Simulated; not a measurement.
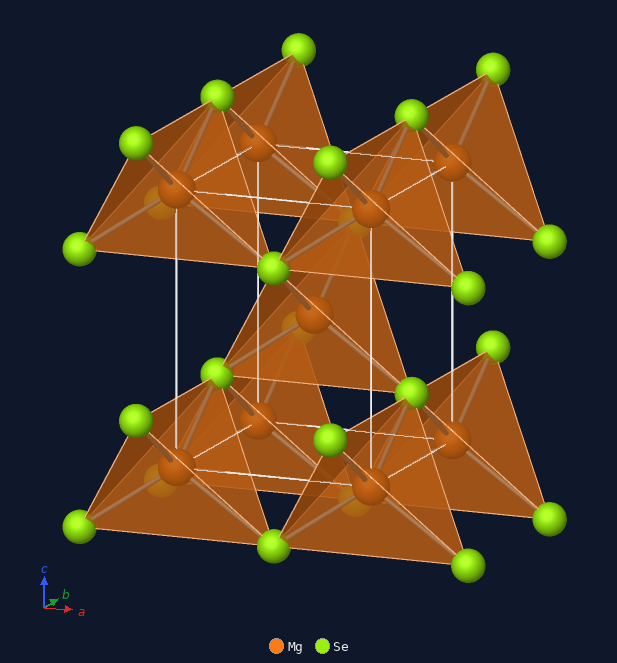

The figure gives a polyhedral picture of the atoms, viewed slightly off an axis. The outline marks the conventional unit cell. Some neighbours outside the box are added.

MgSe, space group I-4m2 (No. 119), a = 4.205 Å, b = 4.205 Å, c = 5.709 Å, α = 90.00°, β = 90.00°, γ = 90.00°. The model was built from a structure type filled with these elements by a generator (whether the compound takes this form wasn't checked). The cell was then strained or its atoms displaced on purpose. It was run through an electronic-structure code as a DFT input.

This one geometry was computed with an electronic-structure code (DFT, plane waves, PAW) at four levels of theory: HSE06, PBE, r2SCAN with spin-orbit coupling and r2SCAN. It was relaxed with r2SCAN and then strained.

**How does the band gap change with the level of theory?**

PBE: a gap of 2.75 eV, direct; r2SCAN with spin-orbit coupling: a gap of 3.35 eV, direct; r2SCAN: a gap of 3.45 eV, direct; HSE06: a gap of 3.74 eV, direct.

**Collect the results in a table.**

| level | cutoff (eV) | k-mesh of the run's cell | gap (eV) | pressure (GPa) |
| --- | --- | --- | --- | --- |
| HSE06 | 420 | 6×6×6 | 3.74 | 2.3 |
| PBE | 420 | 8×8×8 | 2.75 | 3.3 |
| r2SCAN with spin-orbit coupling | 500 | 8×8×8 | 3.35 | 2.2 |
| r2SCAN | 500 | 8×8×8 | 3.45 | 2.2 |

Gaps are taken on the k-mesh, the band path or extra points of each run.

Cost: 4 timed runs behind this (inputs of 2 atoms) took 2 to 36 s of wall time each, on 2 threads of AMD EPYC 7R13 (Zen 3), plus one NVIDIA H100 GPU for 2 of the runs. Among them: PBE single point, 2 s on 2 threads; r2SCAN single point, 4.2 s on 2 threads; HSE06 single point, 36 s on one NVIDIA H100 GPU, with 2 threads. The times give a sense of scale, and aren't a controlled comparison. The hosts were shared, and the program was a development build.
